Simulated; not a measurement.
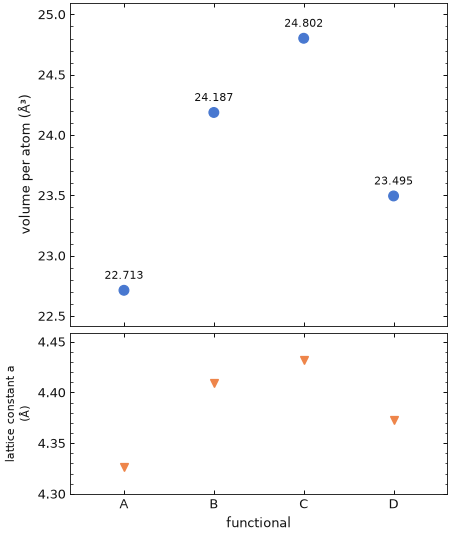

The figure shows the volume per atom by functional, with the lattice constant a below, for CdS. The labels are replaced by letters. In alphabetical order the cases are: LDA; PBE; PBEsol; r2SCAN.

Computed with an electronic-structure code: relaxed lattice of one prototype by several density functionals, zero stress, symmetry kept, spin-unpolarised plane waves.

prototype h-MgO (five-fold); atoms in cell 4; periodic directions 3.

Which letter stands for which functional?

Answer. A: LDA (22.7 Å³); B: r2SCAN (24.2 Å³); C: PBE (24.8 Å³); D: PBEsol (23.5 Å³).

Run times: 4 timed runs behind this (inputs of 4 atoms) took 7 to 32 s of wall time each, on 2 threads (processor not recorded). The program was a development build.
